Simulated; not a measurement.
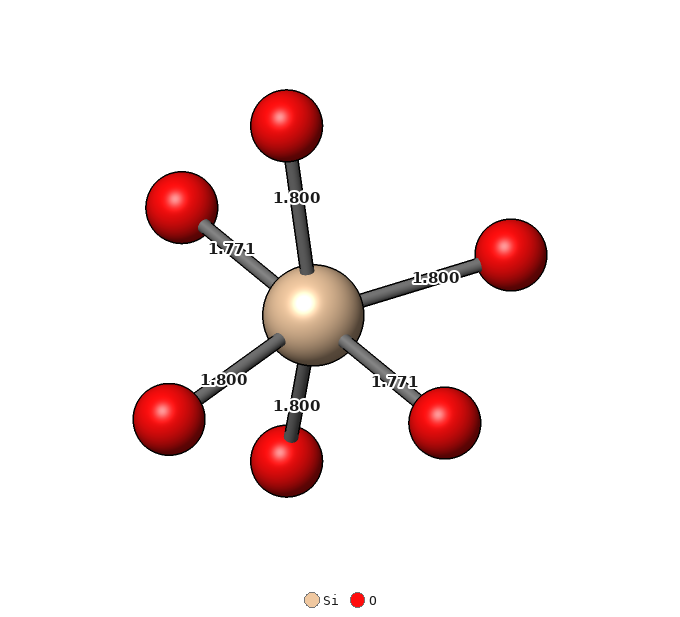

The surroundings of site Si1 (at 0.000, 0.500, 0.250) in SiO₂ (I4_1/amd, No. 141), with bond lengths in Å.

Source of the atomic positions: coordinates from a relaxation with DFT, PBE, plane waves, PAW; the starting structure was generated, so it need not be a known form of this composition.

```yaml
crystal:
  lattice:
    - [3.52683, 0.00000, 0.00000]
    - [0.00000, 3.52683, 0.00000]
    - [0.00000, 0.00000, 8.51999]
  atoms:
    - { symbol: Si, position: [0.00000, 0.50000, 0.25000] }
    - { symbol: Si, position: [0.00000, 0.00000, 0.00000] }
    - { symbol: O, position: [0.00000, 0.50000, 0.04217] }
    - { symbol: O, position: [0.50000, 0.50000, 0.29217] }
    - { symbol: O, position: [0.00000, 0.00000, 0.20783] }
    - { symbol: O, position: [0.00000, 0.50000, 0.45783] }
    - { symbol: Si, position: [0.50000, 0.00000, 0.75000] }
    - { symbol: Si, position: [0.50000, 0.50000, 0.50000] }
    - { symbol: O, position: [0.50000, 0.00000, 0.54217] }
    - { symbol: O, position: [0.00000, 0.00000, 0.79217] }
    - { symbol: O, position: [0.50000, 0.50000, 0.70783] }
    - { symbol: O, position: [0.50000, 0.00000, 0.95783] }
```

Bond valence s = exp((R0 − d)/b), R0 fitted to published crystal structures with b = 0.37 Å; R0 in Å: Si4+–O 1.620.

Calculate the bond-valence sum of Si1 from the bonds drawn.

2 × 0.665 + 4 × 0.615 = 3.79 v.u., against a formal valence of 4: underbonded (bonds long for this ion) by 0.21.

And over the whole structure?

```csv
site,"x, y, z",formal valence,bond-valence sum,difference
Si1,"0.000, 0.500, 0.250",+4,3.87,-0.13
O1,"0.000, 0.500, 0.042",−2,1.94,-0.06
```

These sums include all anions within 5 Å. The global instability index (root mean square of the differences over all atoms) is 0.09 v.u.: little strain. Cells relaxed with PBE tend to have slightly long bonds, which would lower such sums; a cell held at other lengths needn't follow.

The PBE relaxation behind this (6 atoms in its input) took 18 s of wall time on 2 threads of AMD EPYC 7R13 (Zen 3), with a peak memory of 0.61 GiB. Command: `dft run input.yaml --threads 2 --pin off --max-ram 20275MiB --backend cpu --events-out ev --progress --plain --runs-dir out`. The host was shared, and the program was a development build.
